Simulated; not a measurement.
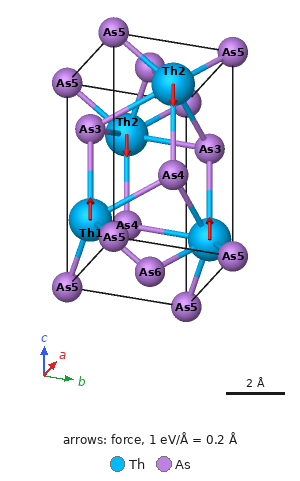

Starting geometry of a crystal of ThAs$_{2}$ (built on the UAs2 type) (coarse preliminary run) with the computed forces as red arrows. The picture is a ball-and-stick view of the cell of the calculation, seen from a free direction.

Computed with an electronic-structure code, DFT PBE, scalar-relativistic, plane waves, PAW.

The input:
```yaml
crystal:
  lattice:
    - [4.4538201278, 0.0, 0.0]
    - [0.0, 4.4538201278, 0.0]
    - [0.0, 0.0, 7.8521607412]
  atoms:
    - { symbol: Th, position: [0.5, 0.0, 0.2058] }
    - { symbol: Th, position: [0.0, 0.5, 0.7942] }
    - { symbol: As, position: [0.5, 0.0, 0.6497] }
    - { symbol: As, position: [0.0, 0.5, 0.3503] }
    - { symbol: As, position: [0.0, 0.0, 0.0] }
    - { symbol: As, position: [0.5, 0.5, 0.0] }
basis:
  ecutwfc: 420
  ecutrho_ratio: 4
kpoints:
  mp_grid: { grid: [4, 4, 4] }
hamiltonian:
  xc: pbe
scf:
  occupations: { method: gaussian, width: 0.05 }
output:
  forces: true
  stress: true
  eigenvalues: true
relax:
  f_tol: 0.04
  max_steps: 40
  cell: { stress_tol: 0.4, fix: [volume] }
```

Run as
```bash
dft run input.yaml --threads 8 --pin off --max-ram 12288MiB --backend cpu --events-out ev --progress --plain --runs-dir out
```

Is this structure relaxed? If not, where do the atoms go?

Answer. It isn't relaxed: the largest force vector, on Th atoms, is 4.43 eV/Å. The atoms end up moving mostly along the starting forces (cosine between the two patterns 0.98). The largest moves relative to the cell, 0.68 Å, are those of Th1 and Th2. Th2 goes along −c. By element the largest moves are Th 0.68 Å, As 0.12 Å. The drawn cell changes at constant volume: a = b 4.454 → 4.178 Å (−6.2 %), c 7.852 → 8.923 Å (+13.6 %). Some distances before and after: Th1–As5 2.751 → 3.270 Å, Th1–As3 3.486 → 3.163 Å, Th1–As4 3.347 → 3.043 Å. Bond angles that change, for instance: Th1–As5–Th1 108.1° → 79.4°, Th1–As5–Th2 110.2° → 126.3°, Th2–As3–Th2 140.4° → 152.3°. The space group stays P4/nmm (No. 129). After 10 accepted moves (11 points after the start) the energy has fallen by 3.925 eV per cell of the calculation. Largest force component: 4.4 eV/Å at the start, 0.0043 eV/Å at the end. The pressure goes from 5.58 to −5.46 GPa. The SCF was repeated once at an unchanged geometry on a basis and grid sized afresh for the cell, which shifted the energy by 9.1 meV per cell of the calculation at most.

The PBE fixed-volume relaxation behind this (6 atoms in its input) needed 19 s of wall time on 8 threads of Arm Neoverse V2. The host was shared, so the time is rough. The program was a development build.
